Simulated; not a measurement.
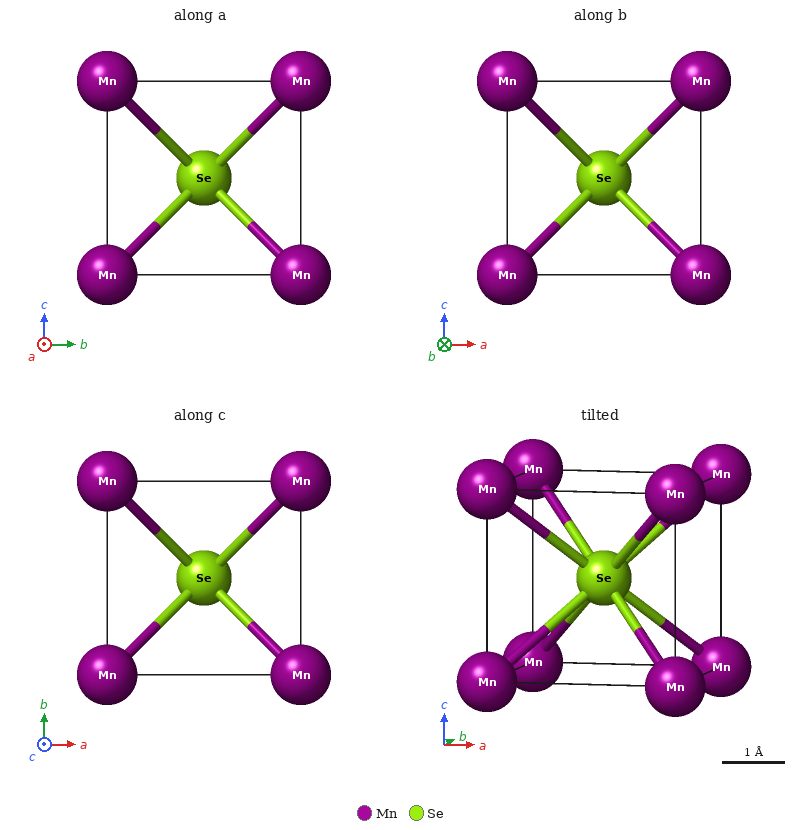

Structure drawing (ball-and-stick), viewed along the a axis, along the b axis, along the c axis and slightly off an axis. The edges of the conventional unit cell are marked.

Lattice parameters: a = 3.1597 Å, b = 3.1597 Å, c = 3.1597 Å, α = 90.000°, β = 90.000°, γ = 90.000°.

> Convert the drawing into a CIF in P1 with every atom of the cell.

```cif
data_structure
_symmetry_space_group_name_H-M 'P 1'
_symmetry_Int_Tables_number 1
_cell_length_a 3.1597
_cell_length_b 3.1597
_cell_length_c 3.1597
_cell_angle_alpha 90.000
_cell_angle_beta 90.000
_cell_angle_gamma 90.000
_cell_volume 31.55
loop_
_atom_site_label
_atom_site_type_symbol
_atom_site_fract_x
_atom_site_fract_y
_atom_site_fract_z
_atom_site_occupancy
Mn1 Mn 0.0000 0.0000 0.0000 1
Se1 Se 0.5000 0.5000 0.5000 1
```

It goes back to a structure type filled with these elements by a generator (whether the compound takes this form wasn't checked). Earlier steps of the study may have refined or changed the cell and positions. It went into a calculation with the program.

The run behind this (2 atoms in its input, 2 SCF iterations) needed 39 s of wall time on one thread of Arm Neoverse V2, with a peak memory of 0.54 GiB. The host was shared, so the time is rough. The program was a development build.
